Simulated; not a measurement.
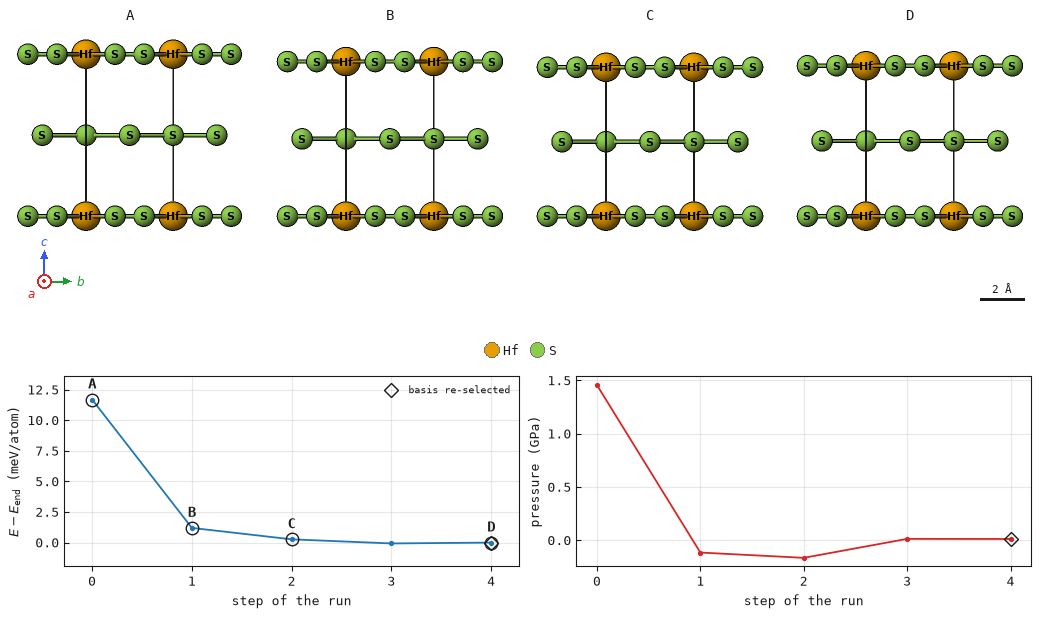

Frames of a relaxation of solid HfS₅ (a generated structure, set up in P6/mmm) (coarse preliminary run), marked on the history of the run. Style: ball-and-stick. Shown: the cell of the calculation, along the a axis.

All numbers below come from an electronic-structure code, DFT PBE, scalar-relativistic, plane waves, PAW. Set-up: plane-wave cutoff 420 eV; k-point mesh 6 × 6 × 4; occupations gaussian; smearing width 0.1 eV; no spin polarisation; cell and atoms relaxed; force threshold 0.04 eV/Å; at most 70 steps.

What happens along the run?

Answer. Over 3 accepted moves (4 points after the start) the energy falls by 11.7 meV per atom. All forces vanish by symmetry, so only the cell relaxes. Pressure: 1.46 GPa at the start and 0.01 GPa at the end. At 1 point the geometry stayed and the basis and grid were re-selected for the new cell (energy shift of 0.1 meV per atom at most each time). No atom moves by more than 0.005 Å relative to the cell. Cell: a = b 4.615 → 4.651 Å (+0.8 %), c 7.428 → 6.897 Å (−7.1 %). Volume −5.7 %. Among the contacts that change: Hf–S 2.664 → 2.685 Å, S–S 2.307 → 2.325 Å. The space group stays P6/mmm (No. 191). Energy changes below include the shifts from bases selected anew. From step 0 to 1: volume −3.0 %, energy −10.5 meV per atom. From step 1 to 2: volume −3.5 %, energy −0.9 meV per atom. From step 2 to 4: volume +0.8 %, energy −0.3 meV per atom.

Limits of the set-up: without a dispersion correction the spacing of layers or molecules that only dispersion holds together is unreliable.

Time and hardware: the PBE cell relaxation behind this (6 atoms in its input) needed 60 s (wall time) on one thread of Intel Xeon at 2.5 GHz (Skylake/Cascade Lake), with a peak memory of 0.45 GiB. Command: `dft run input.yaml --threads 1 --pin off --max-ram 2560MiB --backend cpu --events-out ev --progress --plain --runs-dir out`. The host was shared, so the time is rough. The program was a development build.
